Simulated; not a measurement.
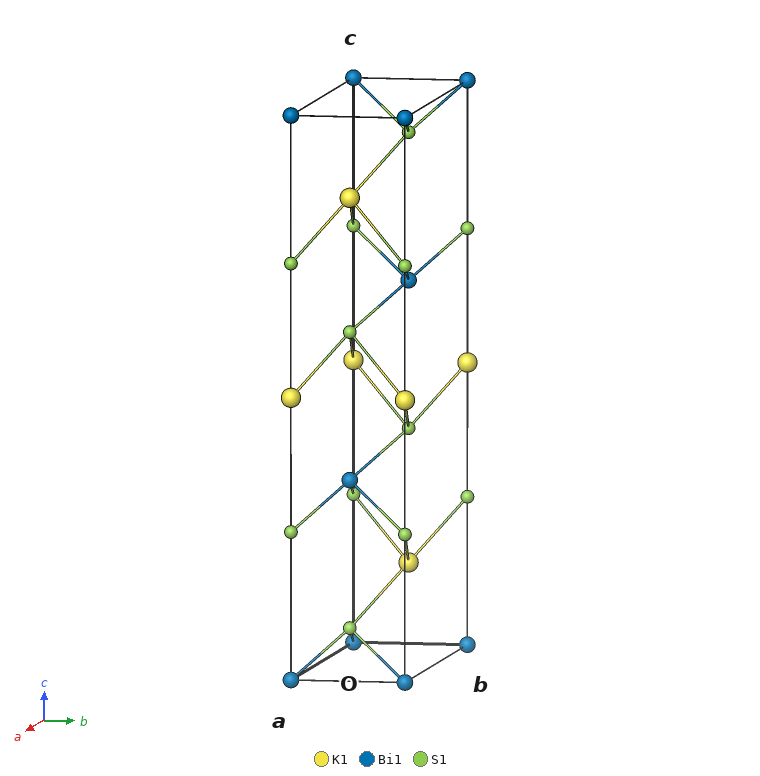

Crystal: KBiS2, the end point of a relaxation with the program, DFT PBEsol, scalar-relativistic, plane waves, PAW. One unit cell; atoms that symmetry makes equivalent share a colour (atoms on faces, edges and corners are repeated). All values are computed from the atomic coordinates in the standard setting (tolerance 0.002 Å).

a = 4.089 Å, b = 4.089 Å, c = 22.015 Å, α = 90.00°, β = 90.00°, γ = 120.00°; space group R-3m (No. 166, hexagonal axes).

One atom of each site: K1 (2/3, 1/3, 5/6); Bi1 (0, 0, 0); S1 (1/3, 2/3, 0.929).

**Give the multiplicity, Wyckoff letter and site symmetry of each site.**

```tsv
site	Wyckoff	symmetry
K1	3b	-3m
Bi1	3a	-3m
S1	6c	3m
```

**How many free positional parameters does the structure have?**

1: K1 0, Bi1 0, S1 1.

Time and hardware: the PBEsol cell relaxation behind this (4 atoms in its input) took 47 s of wall time on 4 threads of Arm Neoverse N1. The host was shared with other jobs. The program was a development build.
